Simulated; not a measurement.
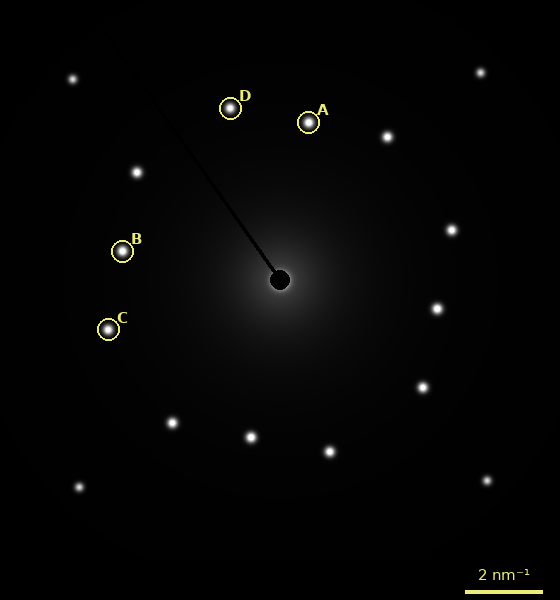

Simulated selected-area electron diffraction pattern (200 kV, kinematic approximation, thin crystal, B = 0.3 Å² for all atoms). The zone axis points towards the electron source and the pattern is seen from the source side.

The sample is Ru, space group Pm-3n (No. 223), a = 4.81 Å. Structure: the input geometry of an electronic-structure calculation (not necessarily at equilibrium); the starting structure was generated, so it need not be a known form of this composition.

| atom | site | symmetry | x | y | z |
| --- | --- | --- | --- | --- | --- |
| Ru | 2a | m-3. | 0.0000 | 0.0000 | 0.0000 |
| Ru | 6c | -4m.2 | 0.2500 | 0.0000 | 0.5000 |

Spot A is indexed -2 0 0 and spot B 0 -2 0.

What are the indices of the remaining marked spots?

Answer. C = −(1/2)A + B = 1 -2 0 (d = 2.152 Å). D = A + (1/2)B = -2 -1 0 (d = 2.152 Å).

Which zone axis is this?

Answer. The cross product of A and B is parallel to [001]; every spot obeys hu + kv + lw = 0.

What are the spacings of A and B and the angle between them?

Answer. d(A) = 2.406 Å, d(B) = 2.406 Å, and the angle is 90.0°.

Timing: the run behind this (8 atoms in its input) took 22 s of wall time on 2 threads (processor not recorded). The program was a development build.
